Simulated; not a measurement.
## Run report: LaBi, single-point calculation

System: LaBi (2 atoms in the cell).
Method: DFT r2SCAN, scalar-relativistic, plane waves, PAW, no spin polarisation.

It belongs to a series of runs on one base structure; here: volume × 1.040. Figures and captions count atoms from 1; the log counts them from 0 in places.

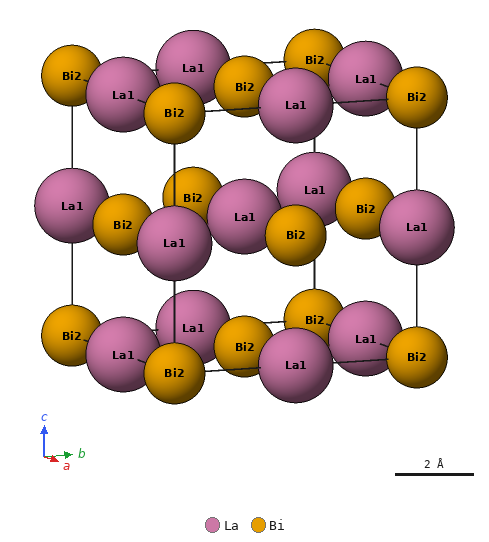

*The structure (spheres-only view of the cell 4 times as large as that of the calculation, set on its symmetry axes, seen slightly off an axis; atoms are numbered from 1 in the order of the input). An atom can appear more than once, as a periodic image.*

Results in brief

| quantity | value |
| --- | --- |
| outcome | converged |
| space group (tolerance 0.01 Å) | Fm-3m (225) |
| electrons treated | 26 |
| free energy | −18678.3398 eV |
| Fermi energy | 9.331 eV |
| gap on the k-point mesh | none (metallic) |
| pressure | −1.84 GPa |
| largest force (length of the vector) | under 0.001 eV/Å |
| hardware | 4 threads of Intel Xeon (Granite Rapids), 32 GiB of memory available, shared host |
| wall time | 1.6 s (CPU time 5.5 s) |
| peak memory | 0.68 GiB |

Notes

Spin–orbit coupling is left out, which matters for Bi.

Input
```yaml
crystal:
  lattice:
    - [0.0, 3.3749649316, 3.3749649316]
    - [3.3749649316, 0.0, 3.3749649316]
    - [3.3749649316, 3.3749649316, 0.0]
  atoms:
    - { symbol: La, position: [0.5, 0.5, 0.5] }
    - { symbol: Bi, position: [0.0, 0.0, 0.0] }
basis:
  ecutwfc: 500
  ecutrho_ratio: 4
kpoints:
  mp_grid: { grid: [10, 10, 10] }
hamiltonian:
  xc: r2scan
scf:
  occupations: { method: gaussian, width: 0.05 }
output:
  forces: true
  stress: true
  eigenvalues: true
  write_density: true
  write_potential: true
  elf: true
  volumetric_format: npy
```

Command:
```bash
dft run input.yaml --threads 4 --pin off --max-ram 7168MiB --backend cpu --events-out ev --progress --plain --runs-dir out
```

What the program printed
```
Engine: dft, x86_64-unknown-linux-gnu
Pseudopotentials: kind: paw
Pseudopotential: La, paw, valence charge 11, recommended cutoff 500 eV (meta_gga), La.paw
Pseudopotential: Bi, paw, valence charge 15, recommended cutoff 500 eV (meta_gga), Bi.paw
Functional definition: r2SCAN
  parameter k0 = 0.174
  parameter k1 = 0.065
  parameter a1 = 4.9479
  exchange = r2scan_x(k0 = k0, k1 = k1, a1 = a1)
  correlation = r2scan_c
Crystal: 2 atoms, lattice volume = 76.884 Å³
Basis set: ecut = 500 eV, 1917 PW (Γ), exchange–correlation on 144×144×144 points (64 copies of the dense FFT grid, shifted against one another)
Bands: 17, of which v1, the nominal top of the filled ones, is band 13 counted from 1 (12 counted from 0)
Symmetry: 48 space group operations
Space group: Fm-3m (ITA 225), of the structure as read, at distance tolerance 4.3e-5 Å
k-points: 47 of 1000
Non-local potential: La, projectors of the file, l = 0: 3, l = 1: 2, l = 2: 2, l = 3: 3
Non-local potential: Bi, projectors of the file, l = 0: 2, l = 1: 2, l = 2: 2, l = 3: 2
PAW form: soft (Blöchl's): semilocal exchange-correlation on the pseudo side does not see the compensation charge
PAW frozen core: La, regenerated for the run's functional (the file was generated under x = pbe(κ = 0.804, μ = 0.2195149727645171), c = pbe(β = 0.06672455060314922))
PAW frozen core: Bi, regenerated for the run's functional (the file was generated under x = pbe(κ = 0.804, μ = 0.2195149727645171), c = pbe(β = 0.06672455060314922))
PAW one-centre angular grid: La, 974 points (default); XC on 160 Gauss nodes
PAW one-centre angular grid: Bi, 590 points (default); XC on 160 Gauss nodes
Initial density: superposition of atomic densities (neutral atoms: chi_scale 0, normalization atom), corrected by the library's trained network
Initial wavefunctions: pseudopotential atomic-orbital guess
Functional: x = r2scan, c = r2scan; τ floored in thin density (d = 2e-4 eV/Å³)
SCF iter   1: F=—  HF=-18678.335930 eV  |F-HF|=—  |Δ(HF+E_count)|=         —  Δρ=8.20e-3  dr2=1.19e-1  dr2_τ=5.01e-3  ethr=1.77e-3  ⟨swp⟩=4.2  Hψ=3519  notcnv=0
preconditioner: auto → none  [insulator: Δε(μ)=0.086 eV  Ē_g=5.981 eV  σ=0.050 eV  W_gap=0.76  n_scr=14 (ndim 8)  ℏωp=12.0 eV  f_vac=0.000  D(μ)=0.10/eV (n_scr^D=0)  ε∞_Penn≈5.0]
SCF iter   2: F=—  HF=-18678.342703 eV  |F-HF|=—  |Δ(HF+E_count)|=   6.77e-3  Δρ=2.91e-3  dr2=1.38e-2  dr2_τ=1.87e-3  ethr=4.59e-4  ⟨swp⟩=3.3  Hψ=2192  notcnv=0
SCF iter   3: F=—  HF=-18678.339133 eV  |F-HF|=—  |Δ(HF+E_count)|=   3.57e-3  Δρ=1.27e-3  dr2=7.20e-4  dr2_τ=4.41e-5  ethr=5.31e-5  ⟨swp⟩=3.0  Hψ=1642  notcnv=0
SCF iter   4: F=—  HF=-18678.339860 eV  |F-HF|=—  |Δ(HF+E_count)|=   7.27e-4  Δρ=3.19e-4  dr2=1.08e-4  dr2_τ=2.49e-6  ethr=2.77e-6  ⟨swp⟩=2.0  Hψ=1572  notcnv=0
SCF iter   5: F=—  HF=-18678.339829 eV  |F-HF|=—  |Δ(HF+E_count)|=   3.11e-5  Δρ=9.88e-5  dr2=1.05e-5  dr2_τ=7.84e-8  ethr=4.17e-7  ⟨swp⟩=2.0  Hψ=1366  notcnv=0
SCF iter   6: F=—  HF=-18678.339806 eV  |F-HF|=—  |Δ(HF+E_count)|=   2.30e-5  Δρ=2.86e-5  dr2=1.14e-6  dr2_τ=2.81e-8  ethr=4.04e-8  ⟨swp⟩=2.0  Hψ=1413  notcnv=0
SCF iter   7: F=-18678.339806 eV  HF=-18678.339806 eV  |F-HF|=1.83e-8  |Δ(HF+E_count)|=   2.14e-7  Δρ=4.31e-6  dr2=2.86e-8  dr2_τ=4.71e-10  ethr=3.85e-10  ⟨swp⟩=9.3  Hψ=7019  notcnv=0
SCF 1 converged in 7 iterations: F = -18678.339806 eV  dr2 = 2.86e-8
  greatest PAW one-centre occupation: 0.984 electrons in one spin orbital (limit 2), on the Bi atom at site 1 (counted from 0), in its partial waves of l = 2
SCF converged after 7 iterations
Free energy (F): -18678.339806 eV
Harris-Foulkes:  -18678.339806 eV  (|F-HF|=1.83e-8)
Internal energy: -18678.339671 eV  (E = F + TS)
E sigma→0 (E₀):  -18678.339739 eV
Entropy (-TS):   -0.000135 eV (-0.067 meV/atom)
Fermi energy:    9.331229 eV
--- Per-component energies (eV) ---
  E_band       = -184.422470
  E_kinetic    = 492.046105
  E_local      = -2025.555898  (includes V_loc(G=0)·N_el)
  E_nonlocal   = 652.874417
  E_hartree    = 675.987668
  E_xc         = -271.198108
  E_vxc        = -314.125010  (∫ρ·V_xc dr)
  E_paw        = -16127.761426  (= ΣΔE_a)
  E_vpaw       = -360.385355  (= ΣTr[D̂ρ^β])
  E_aug_tail   = -0.000286  (compensation charges beyond the density's cutoff)
  E_vtau       = 18.749943  (kinetic-family band-sum trace: ∫τ·v_τ [+ j·A + Jᵃ·Aᵃ] dr)
  E_ewald      = -2075.676203
  E_core_change = 0.944060  (= ΣΔE_core)
  E_smearing   = -0.000135  (= −TS)
  E_closure    = -0.000000  (closes the sum)
  Σ components = -18678.339806   (vs F -18678.339806, Δ=0.00e0)
--- Forces (eV/Å), atoms counted from 1 ---
  atom   1  La     0.00000000    -0.00000000    -0.00000000
  atom   2  Bi    -0.00000000     0.00000000     0.00000000
  max |Σ_I F_I| component: 1.80e-29 eV/Å
--- Stress (GPa, compression-positive) ---
       -1.838570       0.000000       0.000000
        0.000000      -1.838570      -0.000000
       -0.000000      -0.000000      -1.838570
  P = ⅓ Tr σ = -1.8386 GPa (-18.386 kbar)
--- Band table (eV; the first three rows and the last of 47) ---
  k-point 0: bands = ["-24.9292", "-13.0121", "-13.0121", "-12.9661", "-12.9661", "-12.9661", "-8.1082", "-8.1082", "-8.1082", "-1.4389", "9.3826", "9.3826", "9.3826", "10.6509", "10.6509", "10.6509", "11.1091"]
  k-point 1: bands = ["-24.9281", "-13.0136", "-13.0136", "-12.9661", "-12.9657", "-12.9657", "-8.1326", "-8.1054", "-8.1054", "-1.3620", "8.7941", "9.0625", "9.0625", "10.6617", "10.7470", "10.7470", "11.1923"]
  k-point 2: bands = ["-24.9253", "-13.0174", "-13.0174", "-12.9660", "-12.9645", "-12.9645", "-8.1950", "-8.0982", "-8.0982", "-1.1551", "7.7781", "8.4922", "8.4922", "10.6813", "10.9466", "10.9466", "11.2955"]
  k-point 46: bands = ["-24.9158", "-13.0190", "-13.0045", "-12.9653", "-12.9615", "-12.9569", "-8.2308", "-8.2023", "-8.1678", "-0.8649", "7.5338", "7.6118", "7.8667", "10.6994", "11.0973", "11.2644", "11.2793"]
```

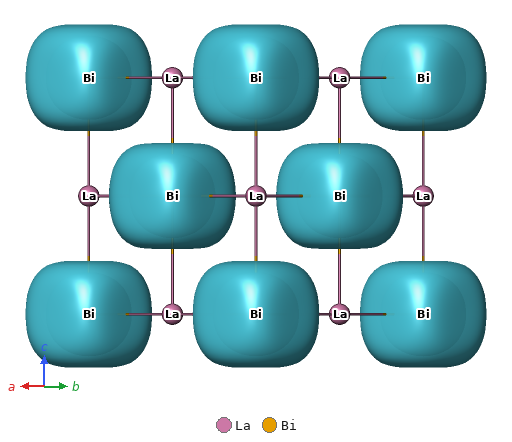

*Isosurface of the ELF at 0.5 (cyan), seen along [110]. Core shells and regions of very low density are left out. Sticks mark near contacts. The outline is the cell set on symmetry axes.*

Values along some short contacts: La–Bi (3.37 Å): the ELF peaks at about 0.55 in the valence shell of Bi, 1.4 Å from its nucleus, and drops to about 0.20 between the two atoms; no localised pair between them. The plotted fields are those of the smooth pseudo-waves, so they aren't physical inside the PAW spheres.

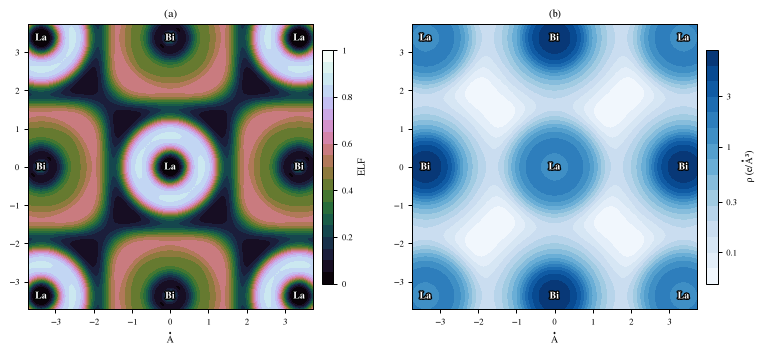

*(a) ELF; (b) valence electron density on the (100) plane of the conventional cell.*

Atoms in the plane: La and Bi. La–Bi (3.37 Å): ρ is about 0.18 e/Å³ halfway; the ELF peaks at about 0.55 in the valence shell of Bi, 1.4 Å from its nucleus, and drops to about 0.20 between the two atoms (no shared electron pair). Away from the nuclei the density in this plane falls to 0.05 e/Å³ at its lowest. The strong features right at La lie inside the PAW spheres (semicore, d or f shells) and say nothing about bonding.
